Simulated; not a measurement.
**Geometry relaxation of Ti3Si2**

Ti3Si2 (Pm-3m, 5 atoms in the cell), computed with DFT PBE, scalar-relativistic, plane waves, PAW, no spin polarisation.

The structure was made by a generator, so it may or may not be a known phase.

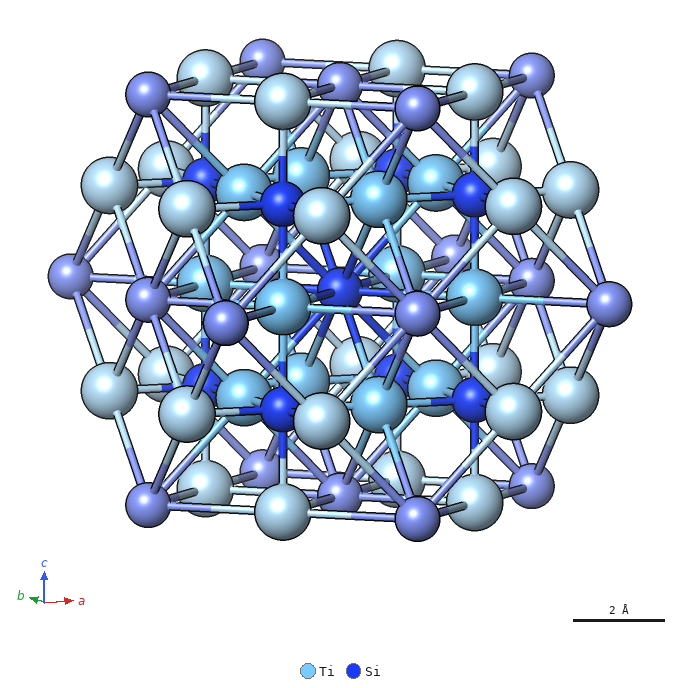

Figure 1. The structure as given in the input (ball-and-stick view of the cell of the calculation, seen slightly off an axis; neighbours outside the cell are drawn fainter).

## The input
```yaml
crystal:
  lattice:
    - [4.550650726, 0.0, 0.0]
    - [0.0, 4.550650726, 0.0]
    - [0.0, 0.0, 4.550650726]
  atoms:
    - { symbol: Ti, position: [0.5, 0.0, 0.0] }
    - { symbol: Ti, position: [0.0, 0.5, 0.0] }
    - { symbol: Ti, position: [0.0, 0.0, 0.5] }
    - { symbol: Si, position: [0.5, 0.5, 0.5] }
    - { symbol: Si, position: [0.0, 0.0, 0.0] }
basis:
  ecutwfc: 420
kpoints:
  mp_grid: { grid: [8, 8, 8] }
hamiltonian:
  xc: pbe
scf:
  occupations: { method: gaussian, width: 0.1 }
output:
  forces: true
  stress: true
  eigenvalues: true
  write_density: true
  write_potential: true
  elf: true
  volumetric_format: npy
relax:
  adjacent_minimum: "off"
  f_tol: 0.01
  max_steps: 80
  cell: { stress_tol: 0.05 }
```

Machine: 1 thread of Intel Xeon @ 2.50GHz (Skylake/Cascade Lake), 189 GiB of memory available, shared host.

Command:
```bash
dft run input.yaml --threads 1 --pin off --max-ram 2560MiB --backend cpu --events-out ev --progress --plain --runs-dir out
```

## Output
```
Engine: dft, x86_64-unknown-linux-gnu
Pseudopotentials: kind: paw
Pseudopotential: Ti, paw, valence charge 12, recommended cutoff 420 eV (normal), Ti.paw
Pseudopotential: Si, paw, valence charge 4, recommended cutoff 420 eV (normal), Si.paw
Functional definition: PBE
  parameter kappa = 0.804
  parameter beta = 0.06672455060314922
  exchange = pbe_x(kappa = kappa, mu = beta*pi^2/3)
  correlation = pbe_c(beta = beta)
Crystal: 5 atoms, lattice volume = 94.237 Å³
Basis set: ecut = 420 eV, 1839 PW (Γ), exchange–correlation on 64×64×64 points (8 copies of the dense FFT grid, shifted against one another)
Bands: 27, of which v1, the nominal top of the filled ones, is band 22 counted from 1 (21 counted from 0)
Symmetry: 48 space group operations
Space group: Pm-3m (ITA 221), of the structure as read, at distance tolerance 4.6e-5 Å
k-points: 35 of 512
Non-local potential: Ti, projectors of the file, l = 0: 3, l = 1: 2, l = 2: 3, l = 3: 1
Non-local potential: Si, projectors of the file, l = 0: 2, l = 1: 2, l = 2: 2
PAW form: soft (Blöchl's): semilocal exchange-correlation on the pseudo side does not see the compensation charge
PAW one-centre angular grid: Ti, 590 points (default); XC on 64 Gauss nodes
PAW one-centre angular grid: Si, 110 points (default); XC on 64 Gauss nodes
Initial density: superposition of atomic densities (neutral atoms: chi_scale 0, normalization atom), corrected by the library's trained network
Initial wavefunctions: pseudopotential atomic-orbital guess
Functional: x = pbe(κ = 0.804, μ = 0.2195149727645171), c = pbe(β = 0.06672455060314922)
SCF iter   1: F=—  HF=-8769.394288 eV  |F-HF|=—  |Δ(HF+E_count)|=         —  Δρ=6.60e-3  dr2=6.47e-2  ethr=1.77e-3  ⟨swp⟩=4.9  Hψ=3990  notcnv=0
preconditioner: auto → Kerker (q_TF=auto, 2.403 Å⁻¹)  [metal: Δε(μ)=0.029 eV  Ē_g=3.926 eV  σ=0.100 eV  W_gap=0.16  n_scr=26 (ndim 8)  ℏωp=17.1 eV  f_vac=0.000  D(μ)=4.21/eV (n_scr^D=32)]
SCF iter   2: F=—  HF=-8769.382026 eV  |F-HF|=—  |Δ(HF+E_count)|=   1.23e-2  Δρ=3.16e-3  dr2=2.04e-2  ethr=1.47e-4  ⟨swp⟩=1.4  Hψ=1249  notcnv=0
SCF iter   3: F=—  HF=-8769.376874 eV  |F-HF|=—  |Δ(HF+E_count)|=   5.15e-3  Δρ=9.23e-4  dr2=1.62e-3  ethr=4.64e-5  ⟨swp⟩=2.0  Hψ=1249  notcnv=0
SCF iter   4: F=—  HF=-8769.376471 eV  |F-HF|=—  |Δ(HF+E_count)|=   4.03e-4  Δρ=3.66e-4  dr2=1.81e-4  ethr=3.68e-6  ⟨swp⟩=2.0  Hψ=1291  notcnv=0
SCF iter   5: F=—  HF=-8769.376440 eV  |F-HF|=—  |Δ(HF+E_count)|=   3.16e-5  Δρ=1.27e-4  dr2=1.45e-5  ethr=4.12e-7  ⟨swp⟩=2.2  Hψ=1342  notcnv=0
SCF iter   6: F=—  HF=-8769.376309 eV  |F-HF|=—  |Δ(HF+E_count)|=   1.31e-4  Δρ=2.07e-5  dr2=3.87e-7  ethr=3.29e-8  ⟨swp⟩=2.3  Hψ=1254  notcnv=0
SCF iter   7: F=-8769.376309 eV  HF=-8769.376309 eV  |F-HF|=2.56e-9  |Δ(HF+E_count)|=   1.82e-8  Δρ=3.83e-6  dr2=1.03e-8  ethr=2.27e-10  ⟨swp⟩=9.6  Hψ=5984  notcnv=0
SCF 1 converged in 7 iterations: F = -8769.376309 eV  dr2 = 1.03e-8
  greatest PAW one-centre occupation: 0.999 electrons in one spin orbital (limit 2), on the Ti atom at site 1 (counted from 0), in its partial waves of l = 0
relax step   1: F+E_penalty+E_count = -8769.37630879 eV  Δ(F+E_penalty+E_count) = +0.000e0 eV  max|allowed force component| = 6.684e-29 eV/Å  Δτ_max = 0.0000 Å  P = -0.112 GPa  Ω = 94.237 Å³  (7 SCF iters, dr2 threshold 1.00e-7 eV, accepted)
Crystal: 5 atoms, lattice volume = 94.143 Å³
Initial density: handed on by an earlier stage of this run
Initial wavefunctions: those handed on with the density
iter 1 solved again at ethr=5.72e-8 eV; its pass at ethr=3.10e-3 eV (dr2=2.52e-5 eV) is discarded
SCF iter   1: F=—  HF=-8769.376496 eV  |F-HF|=—  |Δ(HF+E_count)|=         —  Δρ=8.66e-5  dr2=2.51e-5  ethr=5.72e-8  ⟨swp⟩=2.4  Hψ=5250  notcnv=0
preconditioner: auto → Kerker (q_TF=auto, 2.403 Å⁻¹)  [metal: Δε(μ)=0.026 eV  Ē_g=3.964 eV  σ=0.100 eV  W_gap=0.14  n_scr=26 (ndim 8)  ℏωp=17.1 eV  f_vac=0.000  D(μ)=4.35/eV (n_scr^D=32)]
SCF iter   2: F=—  HF=-8769.376361 eV  |F-HF|=—  |Δ(HF+E_count)|=   1.34e-4  Δρ=4.83e-5  dr2=8.71e-6  ethr=5.71e-8  ⟨swp⟩=1.5  Hψ=972  notcnv=0
SCF iter   3: F=—  HF=-8769.376359 eV  |F-HF|=—  |Δ(HF+E_count)|=   2.33e-6  Δρ=1.23e-5  dr2=1.85e-7  ethr=1.98e-8  ⟨swp⟩=2.0  Hψ=1264  notcnv=0
iter 4 did not close the SCF: its close was put off for the readings that it lacked (scf_convergence_deferred on its scf_iter line)
SCF iter   4: F=-8769.376359 eV  HF=-8769.376359 eV  |F-HF|=1.72e-8  |Δ(HF+E_count)|=   4.46e-8  Δρ=4.83e-6  dr2=2.94e-8  ethr=4.19e-10  ⟨swp⟩=2.7  Hψ=1724  notcnv=0
iter 5 did not close the SCF: its close was put off for the readings that it lacked (scf_convergence_deferred on its scf_iter line)
SCF iter   5: F=-8769.376359 eV  HF=-8769.376359 eV  |F-HF|=9.79e-10  |Δ(HF+E_count)|=   5.14e-9  Δρ=1.40e-6  dr2=2.72e-9  ethr=6.68e-11  ⟨swp⟩=2.1  Hψ=1225  notcnv=0
SCF iter   6: F=-8769.376359 eV  HF=-8769.376359 eV  |F-HF|=4.18e-11  |Δ(HF+E_count)|=  3.46e-10  Δρ=2.51e-7  dr2=1.03e-10  ethr=6.17e-12  ⟨swp⟩=5.1  Hψ=4691  notcnv=0
SCF 2 converged in 6 iterations: F = -8769.376359 eV  dr2 = 1.03e-10
  greatest PAW one-centre occupation: 0.999 electrons in one spin orbital (limit 2), on the Ti atom at site 2 (counted from 0), in its partial waves of l = 0
relax step   2: F+E_penalty+E_count = -8769.37635898 eV  Δ(F+E_penalty+E_count) = -5.019e-5 eV  max|allowed force component| = 6.271e-30 eV/Å  Δτ_max = 0.0000 Å  P = -0.021 GPa  Ω = 94.143 Å³  energy of the carried Pulay correction = +1.139e-5 eV  (6 SCF iters, dr2 threshold 3.14e-8 eV, accepted)
Initial wavefunctions: pseudopotential atomic-orbital guess (no wavefunctions were taken with the density)
iter 1 solved again at ethr=1.82e-7 eV; its pass at ethr=3.10e-3 eV (dr2=7.99e-5 eV) is discarded
SCF iter   1: F=—  HF=-8769.376483 eV  |F-HF|=—  |Δ(HF+E_count)|=         —  Δρ=1.93e-6  dr2=2.98e-9  ethr=1.82e-7  ⟨swp⟩=3.8  Hψ=6445  notcnv=0
eigensolver tolerance schedule: the retry pair's looser diagonalisation over-reported the residual by 26825.94 of it (diagonalisation noise at an unbounded share of the residual, at the tolerance the schedule requests for it); recorded, not acted on — ethr = c·dr2/N_el stays at c = 1.0e-1
preconditioner: auto → Kerker (q_TF=auto, 2.403 Å⁻¹)  [metal: Δε(μ)=0.026 eV  Ē_g=3.963 eV  σ=0.100 eV  W_gap=0.15  n_scr=26 (ndim 8)  ℏωp=17.1 eV  f_vac=0.000  D(μ)=4.35/eV (n_scr^D=32)]
SCF iter   2: F=—  HF=-8769.376350 eV  |F-HF|=—  |Δ(HF+E_count)|=   1.33e-4  Δρ=1.03e-6  dr2=9.35e-10  ethr=6.77e-12  ⟨swp⟩=3.5  Hψ=2148  notcnv=0
SCF iter   3: F=—  HF=-8769.376350 eV  |F-HF|=—  |Δ(HF+E_count)|=  1.46e-11  Δρ=7.10e-7  dr2=4.20e-10  ethr=2.13e-12  ⟨swp⟩=1.2  Hψ=954  notcnv=0
SCF iter   4: F=—  HF=-8769.376350 eV  |F-HF|=—  |Δ(HF+E_count)|=  2.18e-11  Δρ=2.34e-7  dr2=5.88e-11  ethr=1.00e-12  ⟨swp⟩=2.0  Hψ=1156  notcnv=0
iter 5 did not close the SCF: its close was put off for the readings that it lacked (scf_convergence_deferred on its scf_iter line)
SCF iter   5: F=-8769.376350 eV  HF=-8769.376350 eV  |F-HF|=3.64e-12  |Δ(HF+E_count)|=    0.00e0  Δρ=3.68e-8  dr2=9.54e-13  ethr=1.00e-12  ⟨swp⟩=1.2  Hψ=955  notcnv=0
iter 6 did not close the SCF: its close was put off for the readings that it lacked (scf_convergence_deferred on its scf_iter line)
SCF iter   6: F=-8769.376350 eV  HF=-8769.376350 eV  |F-HF|=0.00e0  |Δ(HF+E_count)|=    0.00e0  Δρ=2.74e-8  dr2=5.58e-13  ethr=1.00e-12  ⟨swp⟩=1.0  Hψ=945  notcnv=0
iter 7 did not close the SCF: its close was put off for the readings that it lacked (scf_convergence_deferred on its scf_iter line)
SCF iter   7: F=-8769.376350 eV  HF=-8769.376350 eV  |F-HF|=1.82e-12  |Δ(HF+E_count)|=  1.82e-12  Δρ=1.55e-8  dr2=2.82e-13  ethr=1.00e-12  ⟨swp⟩=1.0  Hψ=945  notcnv=0
iter 8 did not close the SCF: its close was put off for the readings that it lacked (scf_convergence_deferred on its scf_iter line)
SCF iter   8: F=-8769.376350 eV  HF=-8769.376350 eV  |F-HF|=1.82e-12  |Δ(HF+E_count)|=    0.00e0  Δρ=1.26e-8  dr2=1.68e-13  ethr=1.00e-12  ⟨swp⟩=1.0  Hψ=945  notcnv=0
SCF iter   9: F=-8769.376350 eV  HF=-8769.376350 eV  |F-HF|=1.82e-12  |Δ(HF+E_count)|=    0.00e0  Δρ=5.63e-9  dr2=2.77e-14  ethr=1.00e-12  ⟨swp⟩=3.0  Hψ=2580  notcnv=0
SCF 3 converged in 9 iterations: F = -8769.376350 eV  dr2 = 2.77e-14
relax step   3: F+E_penalty+E_count = -8769.37634973 eV  Δ(F+E_penalty+E_count) = +9.251e-6 eV  max|allowed force component| = 4.996e-30 eV/Å  Δτ_max = 0.0000 Å  P = -0.021 GPa  Ω = 94.143 Å³  stress off target by 2.11e-2 GPa  SCF on the basis re-selected at this cell (its energy is not comparable with the rows above)  (9 SCF iters)
```

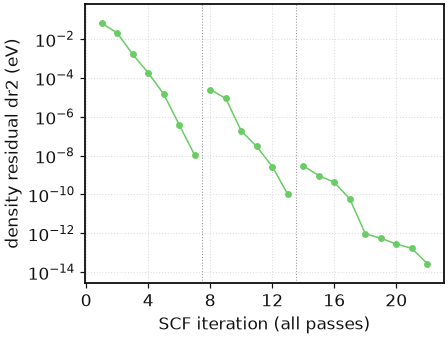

Figure 2. Convergence of the self-consistent field: density residual dr2 against the SCF iteration. The dotted lines part the SCF passes of the relaxation: geometry steps, rejected trials and re-solves on a re-selected basis. The passes take 7, 6 and 9 iterations.

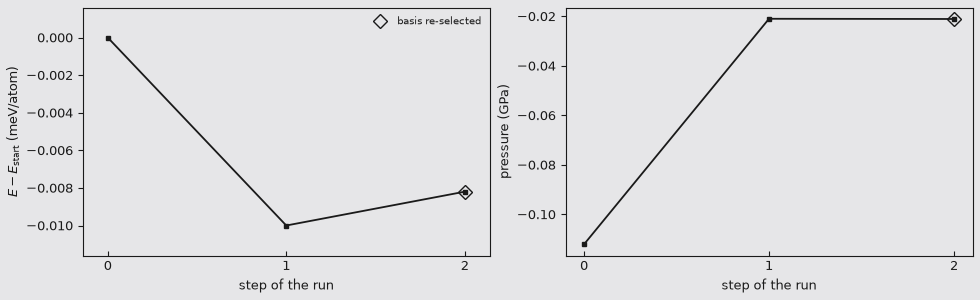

Figure 3. Progress of the relaxation, step by step (the first geometry is step 0 here and step 1 in the log). No atom moves by more than 0.005 Å relative to the cell. The volume changes by −0.1 %, with a = b = c 4.551 → 4.549 Å (0.0 %). The space group stays Pm-3m (No. 221). The energy falls by next to nothing (0.0 meV per atom) in 1 geometry step. All forces vanish by symmetry, so only the cell relaxes. Pressure: −0.11 GPa at the start and −0.02 GPa at the end. A last SCF at the same geometry on a re-selected plane-wave basis shifts the energy by +0.0 meV per atom.

```
basis re-selected at this cell: Δ(F+E_penalty+E_count) = +9.251e-6 eV, ΔP = -0.000 GPa vs the last step (what re-selecting the basis moved, of the pressure what is left beyond the Pulay correction that the steps carried, after the strain that the cell walked since its last selection, with what the two solves' SCF thresholds leave and, on support functions, any second-order correction that the steps lacked; it is no measure of the basis error at this ecutwfc). This SCF's stress stands 2.11e-2 GPa from its target on what of the cell is left free (relax.cell.stress_tol is 5.00e-2 GPa) and its largest allowed force component is 5.00e-30 eV/Å (relax.f_tol is 1.00e-2 eV/Å): within both
SCF converged after 9 iterations
Free energy (F): -8769.376350 eV
Harris-Foulkes:  -8769.376350 eV  (|F-HF|=1.82e-12)
Internal energy: -8769.354597 eV  (E = F + TS)
E sigma→0 (E₀):  -8769.365473 eV
Entropy (-TS):   -0.021753 eV (-4.351 meV/atom)
Fermi energy:    10.189659 eV
--- Per-component energies (eV) ---
  E_band       = -563.179515
  E_kinetic    = 897.392142
  E_local      = -3326.860968  (includes V_loc(G=0)·N_el)
  E_nonlocal   = 79.842209
  E_hartree    = 1382.067256
  E_xc         = -402.409607
  E_vxc        = -458.700511  (∫ρ·V_xc dr)
  E_paw        = -4169.366178  (= ΣΔE_a)
  E_vpaw       = -518.987269  (= ΣTr[D̂ρ^β])
  E_aug_tail   = 0.000366  (compensation charges beyond the density's cutoff)
  E_ewald      = -3230.019818
  E_smearing   = -0.021753  (= −TS)
  E_closure    = 0.000000  (closes the sum)
  Σ components = -8769.376350   (vs F -8769.376350, Δ=0.00e0)
--- Forces (eV/Å), atoms counted from 1 ---
  atom   1  Ti     0.00000000     0.00000000    -0.00000000
  atom   2  Ti     0.00000000     0.00000000     0.00000000
  atom   3  Ti     0.00000000    -0.00000000     0.00000000
  atom   4  Si     0.00000000     0.00000000     0.00000000
  atom   5  Si     0.00000000    -0.00000000     0.00000000
  max |Σ_I F_I| component: 1.33e-29 eV/Å
--- Stress (GPa, compression-positive) ---
       -0.021090       0.000000       0.000000
        0.000000      -0.021090       0.000000
        0.000000       0.000000      -0.021090
  P = ⅓ Tr σ = -0.0211 GPa (-0.211 kbar)
--- Band table (eV; the first three rows and the last of 35) ---
  k-point 0: bands = ["-46.9927", "-46.9545", "-46.9545", "-23.3613", "-23.3613", "-23.3613", "-23.2618", "-23.2618", "-23.2618", "-23.1630", "-23.1630", "-23.1630", "0.3165", "2.8446", "8.2487", "8.2487", "8.2487", "8.5185", "8.5185", "8.5185", "8.8726", "8.8726", "10.8991", "10.8991", "11.2065", "11.2065", "11.2065"]
  k-point 1: bands = ["-46.9914", "-46.9557", "-46.9545", "-23.3572", "-23.3572", "-23.3553", "-23.2630", "-23.2630", "-23.2621", "-23.1712", "-23.1660", "-23.1660", "0.4232", "2.8584", "7.6492", "8.2184", "8.2184", "8.4773", "8.4773", "8.5539", "8.9743", "9.1755", "10.2533", "10.9057", "11.1106", "11.1106", "11.1491"]
  k-point 2: bands = ["-46.9877", "-46.9591", "-46.9545", "-23.3462", "-23.3462", "-23.3380", "-23.2666", "-23.2666", "-23.2629", "-23.1938", "-23.1735", "-23.1735", "0.7227", "2.8422", "6.9411", "8.1561", "8.1561", "8.3734", "8.3734", "8.6458", "8.6692", "9.2563", "10.0641", "10.9218", "10.9880", "10.9880", "11.0044"]
  k-point 34: bands = ["-46.9664", "-46.9664", "-46.9664", "-23.4405", "-23.3519", "-23.3519", "-23.3519", "-23.2044", "-23.2044", "-23.2044", "-23.1453", "-23.1453", "3.1886", "3.3333", "5.6545", "5.6545", "5.6545", "7.8136", "7.8136", "7.8136", "10.3247", "10.3247", "10.3247", "10.4408", "10.4408", "10.4408", "11.4347"]
--- Relaxed structure (2 steps of the walk, 2 accepted, 1 SCFs on fresh bases) ---
  F+E_penalty+E_count = -8769.37634973 eV   max|allowed force component| = 4.996e-30 eV/Å   (the final SCF, on the basis selected at the relaxed cell)
  cell:  # Å, volume = 94.1435 Å³
    - [4.549148411092266, -3.2098832406453924e-35, 0.0]
    - [-3.2098832406453924e-35, 4.549148411092266, 0.0]
    - [0.0, 0.0, 4.549148411092266]
  atoms:
    - { symbol: Ti, position: [0.5, -6.700995664621183e-36, 3.526839823484833e-37] }
    - { symbol: Ti, position: [1.1109545443977224e-35, 0.5, 1.2343939382196916e-36] }
    - { symbol: Ti, position: [8.905270554299202e-36, 1.6752489161552957e-36, 0.5] }
    - { symbol: Si, position: [0.5, 0.5, 0.5] }
    - { symbol: Si, position: [-1.6223463188030228e-35, 1.2343939382196914e-36, -8.81709955871208e-38] }
```

## Trajectory as extended XYZ (Å, eV, eV/Å), 3 frames, from step=1 to step=3
```
5
Lattice="4.5507 0.0000 0.0000 0.0000 4.5507 0.0000 0.0000 0.0000 4.5507" Properties=species:S:1:pos:R:3:forces:R:3 step=1 energy=-8769.37631 pressure_GPa=-0.11
Ti    2.2753    0.0000    0.0000    0.0000   0.0000   0.0000
Ti    0.0000    2.2753    0.0000    0.0000   0.0000   0.0000
Ti    0.0000    0.0000    2.2753    0.0000   0.0000   0.0000
Si    2.2753    2.2753    2.2753    0.0000   0.0000   0.0000
Si    0.0000    0.0000    0.0000    0.0000   0.0000   0.0000
5
Lattice="4.5491 0.0000 0.0000 0.0000 4.5491 0.0000 0.0000 0.0000 4.5491" Properties=species:S:1:pos:R:3:forces:R:3 step=2 energy=-8769.37636 pressure_GPa=-0.02
Ti    2.2746    0.0000    0.0000    0.0000   0.0000   0.0000
Ti    0.0000    2.2746    0.0000    0.0000   0.0000   0.0000
Ti    0.0000    0.0000    2.2746    0.0000   0.0000   0.0000
Si    2.2746    2.2746    2.2746    0.0000   0.0000   0.0000
Si    0.0000    0.0000    0.0000    0.0000   0.0000   0.0000
5
Lattice="4.5491 0.0000 0.0000 0.0000 4.5491 0.0000 0.0000 0.0000 4.5491" Properties=species:S:1:pos:R:3:forces:R:3 step=3 energy=-8769.37635 pressure_GPa=-0.02
Ti    2.2746    0.0000    0.0000    0.0000   0.0000   0.0000
Ti    0.0000    2.2746    0.0000    0.0000   0.0000   0.0000
Ti    0.0000    0.0000    2.2746    0.0000   0.0000   0.0000
Si    2.2746    2.2746    2.2746    0.0000   0.0000   0.0000
Si    0.0000    0.0000    0.0000    0.0000   0.0000   0.0000
```

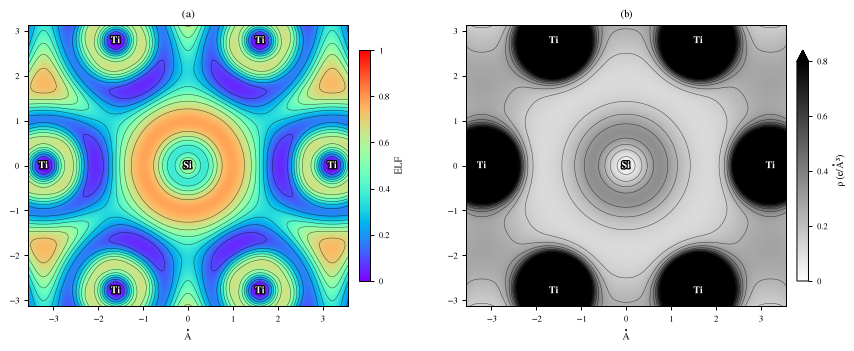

Figure 4. (a) ELF; (b) valence pseudo-density on the (111) plane of the conventional cell. Atoms in the plane: Ti and Si. Away from the nuclei the density in this plane falls to 0.12 e/Å³ at its lowest. The strong features right at Ti lie inside the PAW spheres (semicore, d or f shells) and say nothing about bonding. The plotted fields are those of the smooth pseudo-waves, so they aren't physical inside the PAW spheres.

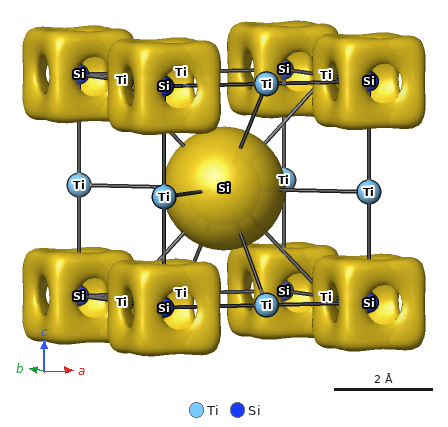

Figure 5. Isosurface of the electron localisation function at 0.7 (yellow), seen at an oblique angle. Core shells and regions of very low density are left out. Sticks mark near contacts. The outline is the cell set on symmetry axes. Values along some short contacts: Ti–Si (2.27 Å): the ELF is about 0.30 at the midpoint.

## Results in brief

- outcome: converged
- space group (tolerance 0.01 Å): Pm-3m (221)
- electrons treated: 44
- free energy: −8769.3763 eV
- Fermi energy: 10.190 eV
- gap on the k-point mesh: none (metallic)
- pressure: −0.02 GPa
- final volume: 94.14 Å³
- largest force (length of the vector) at the end: under 0.001 eV/Å
- final cell: a = 4.549 Å, b = 4.549 Å, c = 4.549 Å, α = 90.00°, β = 90.00°, γ = 90.00°
- wall time: 47 s
- peak memory: 0.42 GiB
